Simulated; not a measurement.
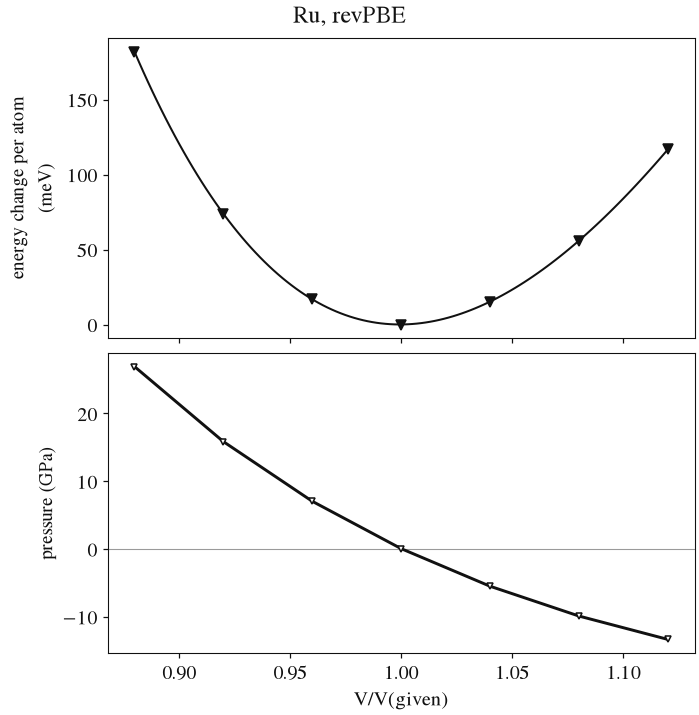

Plotted: energy change per atom and pressure against V/V(given) for Ru, space group Fd-3m (No. 227).

Cell as given: a = 3.874 Å, b = 3.874 Å, c = 3.874 Å, α = 60.00°, β = 60.00°, γ = 60.00°; 2 atoms.

Method: plane-wave DFT, scalar-relativistic PAW made under PBE with cores redone for the functional, no dispersion; the given relaxed cell is scaled uniformly, energy at zero smearing counts from the unscaled cell, pressure at the given Fermi-Dirac smearing is positive in compression. Level: revPBE, no spin polarisation.

- wave cutoff: 420 eV
- smearing width: 0.1 eV
- k mesh: 11×11×11

V(given) is 20.55 Å³/atom.

The numbers behind the figure:

```tsv
V/V(given)	energy change per atom (meV)	pressure (GPa)
0.88	182	26.93
0.92	74	15.85
0.96	17	7.04
1.00	0	0.05
1.04	15	-5.50
1.08	56	-9.90
1.12	117	-13.35
```

Run times: 7 timed runs behind this (revPBE equation of state; inputs of 2 atoms) took 1.2 to 1.9 s of wall time each (median 1.4 s), on 2 threads of Arm Neoverse V1. The hosts were shared, and the program was a development build.
